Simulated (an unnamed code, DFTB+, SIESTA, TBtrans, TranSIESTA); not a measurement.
# C5 chain between two Ag chains (relaxed at zero bias, lead layers held): electron transport

Aim: how much does the transmission of C5 chain between two Ag chains (relaxed at zero bias, lead layers held) hang on the level of theory, and what does each level cost? The current runs along the third cell vector; the first and last atoms are layers of the leads.

Main program and level: SIESTA 5.4.2, the unnamed code, TranSIESTA 5.4.2, TBtrans 5.4.2 and DFTB+ 25.1 with libNEGF; PBE, numerical atomic orbitals (DZP), PseudoDojo norm-conserving files converted to PSML; other levels are named step by step, in the first sound run; inputs show where later runs differ.

## (1) The structure

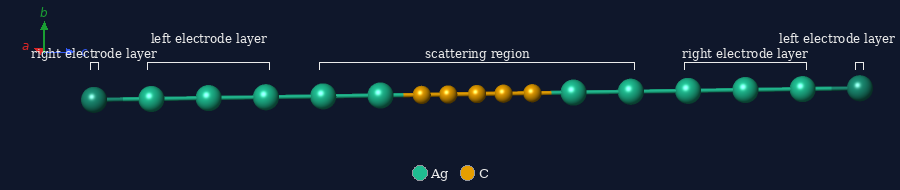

The starting structure, seen from the side, with the c axis across the page (silver teal, carbon orange). Some periodic images of atoms are drawn too.

The cell holds 15 atoms: 10 Ag and 5 C. Cell: a = 9.000 Å, b = 9.000 Å, c = 32.908 Å, α = 90.0°, β = 90.0°, γ = 90.0°. Regions: left electrode layer, 3 atoms (3 Ag); scattering region, 9 atoms (4 Ag and 5 C); right electrode layer, 3 atoms (3 Ag). Vacuum lies along a and b. The structure's axis is c.

## (2) Relaxing the channel

The cell was put together by a script, and a conductance hangs on how the channel binds, so the channel relaxes first, in a cell of fixed length. The input lists the atoms that are held; the electrode layers are among them, since they must match the electrode run.

Contents of RELAX.fdf:

```
SystemLabel RELAX
NumberOfAtoms 15
NumberOfSpecies 2
%block ChemicalSpeciesLabel
  1 47 Ag
  2 6 C
%endblock ChemicalSpeciesLabel
LatticeConstant 1.0 Ang
%block LatticeVectors
  9.000000 0.000000 0.000000
  0.000000 9.000000 0.000000
  0.000000 0.000000 32.908400
%endblock LatticeVectors
AtomicCoordinatesFormat Ang
%block AtomicCoordinatesAndAtomicSpecies
  4.500000 4.500000 1.330000 1
  4.500000 4.500000 3.990000 1
  4.500000 4.500000 6.650000 1
  4.500000 4.500000 9.310000 1
  4.500000 4.500000 11.970000 1
  4.500000 4.500000 13.884200 2
  4.500000 4.500000 15.114200 2
  4.500000 4.500000 16.454200 2
  4.500000 4.500000 17.684200 2
  4.500000 4.500000 19.024200 2
  4.500000 4.500000 20.938400 1
  4.500000 4.500000 23.598400 1
  4.500000 4.500000 26.258400 1
  4.500000 4.500000 28.918400 1
  4.500000 4.500000 31.578400 1
%endblock AtomicCoordinatesAndAtomicSpecies
XC.Functional GGA
XC.Authors PBE
PAO.BasisSize DZP
PAO.EnergyShift 0.01 Ry
PAO.SplitNorm 0.15
Mesh.Cutoff 300 Ry
ElectronicTemperature 800 K
Spin non-polarized
MaxSCFIterations 100
SCF.MustConverge false
SCF.DM.Tolerance 0.0002
SCF.H.Tolerance 0.002 eV
SCF.Mixer.Method Pulay
SCF.Mixer.Weight 0.1
SCF.Mixer.History 10
WriteMullikenPop 1
%block kgrid.MonkhorstPack
  1 0 0 0.0
  0 1 0 0.0
  0 0 3 0.0
%endblock kgrid.MonkhorstPack
MD.TypeOfRun Broyden
MD.Steps 40
MD.MaxForceTol 0.05 eV/Ang
MD.MaxDispl 0.15 Ang
Geometry.Must.Converge false
WriteForces true
WriteMDXmol true
%block Geometry.Constraints
  atom [1 -- 3]
  atom [13 -- 15]
%endblock Geometry.Constraints
```

Launch:

```console
$ OMP_NUM_THREADS=1 mpirun -n 2 siesta RELAX.fdf > relax.out
```

The log of the run:

```text
[set-up: chosen lines alone; mixer, timer, moment and ruler lines and repeats of a warning are left out throughout]
                           *  WELCOME TO SIESTA  *
reinit: Reading from file RELAX.fdf
reinit: System Label: RELAX
Semicore shell(s) with  8 electrons included in the valence for Ag
%block PAO.Basis                 # Define Basis set
# WARNING: This information might be incomplete!
Ag                    5                    # Species label, number of l-shells
 n=4   0   1                         # n, l, Nzeta
   2.481
   1.000
 n=5   0   2                         # n, l, Nzeta
   6.899      5.057
   1.000      1.000
 n=4   1   1                         # n, l, Nzeta
   2.799
   1.000
 n=5   1   1                         # n, l, Nzeta
   6.899
   1.000
 n=4   2   2                         # n, l, Nzeta
   4.369      2.859
   1.000      1.000
C                     2                    # Species label, number of l-shells
 n=2   0   2                         # n, l, Nzeta
   4.484      3.048
   1.000      1.000
 n=2   1   2 P   1                   # n, l, Nzeta, Polarization, NzetaPol
   5.436      3.692
   1.000      1.000
%endblock PAO.Basis
siesta: System type = chain
initatomlists: Number of atoms, orbitals, and projectors:     15   255   220
redata: Spin configuration                          = none
redata: Mesh Cutoff                                 =   300.0000 Ry
redata: Max. number of SCF Iter                     =      100
Total number of electrons:   210.000000
siesta: k-grid: Number of k-points = 2
  [ 1 -- 3 ]
  [ 13 -- 15 ]
                        Begin Broyden opt. move =      0
Attempting to read DM from file... Failed...
InitMesh: MESH = 96 x 96 x 360 = 3317760
InitMesh: Mesh cutoff (required, used) =   300.000   314.456 Ry
[...]
iscf     Eharris(eV)        E_KS(eV)     FreeEng(eV)     dDmax    Ef(eV) dHmax(eV)
   scf:    1   -42391.076644   -42770.448783   -42770.923682  1.914564 -2.276913 45.506321
   scf:    2   -42692.306491   -42867.239608   -42867.420356  1.611482 -2.989683 53.015933
   scf:    3   -42972.340235   -42944.280361   -42944.310086  0.925902 -3.569417 17.298305
   scf:    4   -42953.047458   -42952.016713   -42952.202420  0.461637 -3.820188  8.825877
   scf:    5   -42938.532991   -42949.447224   -42949.706538  0.378666 -4.085920 10.143068
   scf:    6   -42937.783344   -42952.878815   -42952.911774  0.361208 -3.973740  9.297357
   scf:    7   -42952.883596   -42952.904620   -42952.943601  0.046918 -4.022896  9.066939
   scf:    8   -42958.177425   -42956.392008   -42956.597051  0.125481 -4.182082  2.977769
   scf:    9   -42955.676145   -42956.652864   -42956.913223  0.089078 -4.234928  2.027312
   scf:   10   -42946.156833   -42953.798152   -42953.885411  0.143249 -4.138479  7.892907
   scf:   11   -42957.710349   -42956.172450   -42956.364844  0.059768 -4.197069  3.769852
   scf:   12   -42951.652650   -42955.717689   -42955.986588  0.124681 -4.279832  4.718036
[... 170 or more further cycles, with the geometry moves between them ...]
   scf:    6   -42957.492232   -42957.492191   -42957.737802  0.000077 -4.254746  0.002176
   scf:    7   -42957.492122   -42957.492157   -42957.737802  0.000053 -4.254779  0.001366
SCF Convergence by DM+H criterion
max |DM_out - DM_in|         :     0.0000525211
max |H_out - H_in|      (eV) :     0.0013662610
SCF cycle converged after 7 iterations
[...]
siesta: E_KS(eV) =           -42957.4922
[...]
Max    0.063980    constrained
[...]
Begin Broyden opt. move =     12
[...]
InitMesh: MESH = 96 x 96 x 360 = 3317760
InitMesh: Mesh cutoff (required, used) =   300.000   314.456 Ry
[...]
iscf     Eharris(eV)        E_KS(eV)     FreeEng(eV)     dDmax    Ef(eV) dHmax(eV)
   scf:    1   -42957.457498   -42957.487168   -42957.735010  0.003215 -4.256993  0.265642
   scf:    2   -42950.652424   -42955.281483   -42955.405438  0.104277 -4.179135  6.879247
   scf:    3   -42957.491188   -42957.492856   -42957.737631  0.100249 -4.254304  0.074496
   scf:    4   -42957.488475   -42957.491291   -42957.737608  0.002364 -4.255941  0.083212
   scf:    5   -42957.493443   -42957.492694   -42957.737896  0.001678 -4.254969  0.033820
   scf:    6   -42957.491966   -42957.492366   -42957.737950  0.000555 -4.255399  0.004596
   scf:    7   -42957.492273   -42957.492320   -42957.737948  0.000105 -4.255505  0.009108
   scf:    8   -42957.492588   -42957.492459   -42957.737951  0.000193 -4.255387  0.004511
   scf:    9   -42957.492261   -42957.492362   -42957.737951  0.000137 -4.255509  0.005196
   scf:   10   -42957.492470   -42957.492417   -42957.737952  0.000076 -4.255459  0.000149
SCF Convergence by DM+H criterion
max |DM_out - DM_in|         :     0.0000756496
max |H_out - H_in|      (eV) :     0.0001492228
SCF cycle converged after 10 iterations
[...]
siesta: E_KS(eV) =           -42957.4924
[...]
Max    0.016865    constrained
[...]
outcoor: Relaxed atomic coordinates (Ang):
[...]
siesta: Final energy (eV):
siesta:  Band Struct. =   -6339.762105
siesta:       Kinetic =   15046.897231
siesta:       Hartree =   33800.231697
siesta:         Edftu =       0.000000
siesta:       Eso     =       0.000000
siesta:    Ext. field =       0.000000
siesta:         Exch. =   -6226.306166
siesta:         Corr. =    -358.413144
siesta:     Bulk bias =       0.000000
siesta:   Exch.-corr. =   -6584.719309
siesta:  Ion-electron =  -83407.652884
siesta:       Ion-ion =   -1812.249151
siesta:       Ekinion =       0.000000
siesta: D3 dispersion =       0.000000
siesta:         Total =  -42957.492417
siesta:         Fermi =      -4.255459
siesta: Atomic forces (eV/Ang):
siesta:      1   -0.000000    0.000000   -0.023214
siesta:      2    0.000000    0.000000    0.035822
siesta:      3   -0.000000   -0.000000   -0.447073
siesta:      4    0.000000   -0.000000    0.016865
siesta:      5   -0.000000   -0.000000    0.010623
siesta:      6    0.000000    0.000000    0.007928
siesta:      7    0.000000    0.000000    0.005163
siesta:      8   -0.000000    0.000000   -0.002790
siesta:      9   -0.000000   -0.000000    0.011586
siesta:     10    0.000000   -0.000000    0.003538
siesta:     11    0.000000    0.000000    0.005522
siesta:     12    0.000000   -0.000000    0.011550
siesta:     13   -0.000000    0.000000    0.372987
siesta:     14    0.000000   -0.000000   -0.037180
siesta:     15   -0.000000    0.000000    0.023423
siesta: ----------------------------------------
siesta:    Tot   -0.000000   -0.000001   -0.005251
[...]
WARNING: BASIS_ENTHALPY and BASIS_HARRIS_ENTHALPY files are deprecated. They will be removed in future releases.
[...]
Mulliken Atomic Populations:
Atom #   charge [q] valence [e]  Species
     1     0.007725   18.992275  Ag
     2    -0.017630   19.017630  Ag
     3     0.041765   18.958235  Ag
     4    -0.069686   19.069686  Ag
     5     0.122101   18.877899  Ag
     6    -0.110039    4.110039  C
     7     0.013917    3.986083  C
     8     0.023591    3.976409  C
     9     0.014353    3.985647  C
    10    -0.110561    4.110561  C
    11     0.122848   18.877152  Ag
    12    -0.070157   19.070157  Ag
    13     0.042155   18.957845  Ag
    14    -0.017754   19.017754  Ag
    15     0.007373   18.992627  Ag
--------------------
 Total    -0.000000
[...]
Job completed
Job completed
```

It took 6.4 min on 2 MPI ranks of Intel Xeon Platinum 8559C (Emerald Rapids), shared host; peak memory 0.82 GiB.

Relaxation path:

```tsv
step	energy less that of the first step (eV)
1	0.0000
2	4.2294
3	-0.4656
4	-0.5386
5	-0.5629
6	-0.5874
7	-0.5938
8	-0.6069
9	-0.6227
10	-0.6249
11	-0.6252
12	-0.6252
```

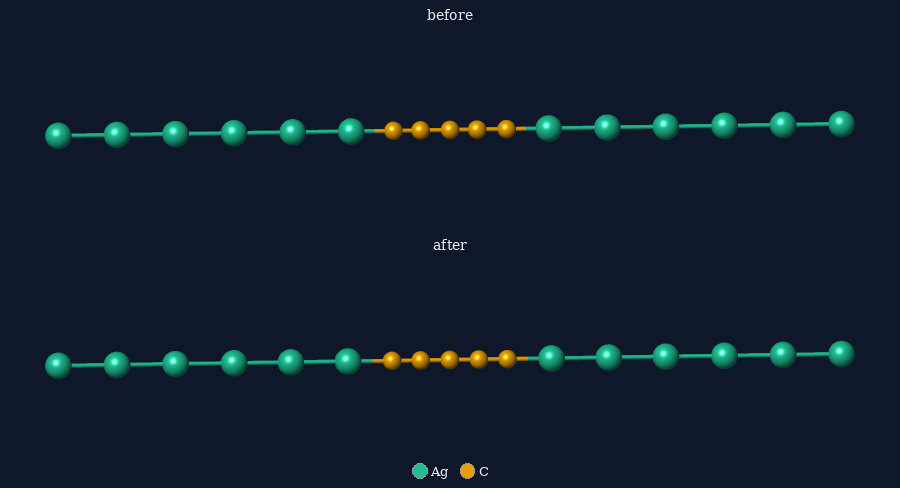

The structure before and after the relaxation, drawn at the same scale.

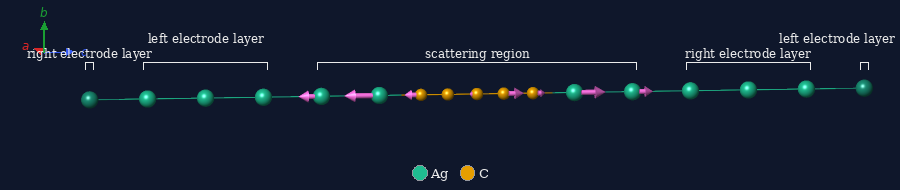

Displacements in the relaxation, exaggerated; the longest in the cell stands for 0.15 Å. Some periodic images of atoms are drawn too.

The atoms that moved most (Å):

```tsv
atom	dx	dy	dz	length
Ag5	0.000	0.000	-0.147	0.147
Ag11	0.000	0.000	0.126	0.126
Ag4	0.000	0.000	-0.083	0.083
C9	0.000	0.000	0.079	0.079
Ag12	0.000	0.000	0.071	0.071
C6	0.000	0.000	-0.061	0.061
C10	0.000	0.000	0.037	0.037
C8	0.000	0.000	-0.012	0.012
```

Numbers from this step:

* free energy: -42957.7380 eV
* Fermi energy: -4.255 eV
* orbitals: 255
* largest force component on a free atom: 0.01687 eV/Å
* geometry steps: 13

The path lists 12 of the run's 13 geometries; the energy of the last one is missing from the table. From the first geometry to the last the energy changes by -0.625 eV.

(Part 1 of 5 ends here.)

[Logs are printed without paths, hosts, clocks, repeated set-up lines and the standing remarks that a program may print on its own settings, such as how far it seeks lower states.]

[Hosts, paths, dates, database ids (printed as entryN), source tags and the programs' standing remarks are cut or masked in the printed files.]

[The hand estimate by Mott's formula is printed only where it lies within 25 % of the full integral.]
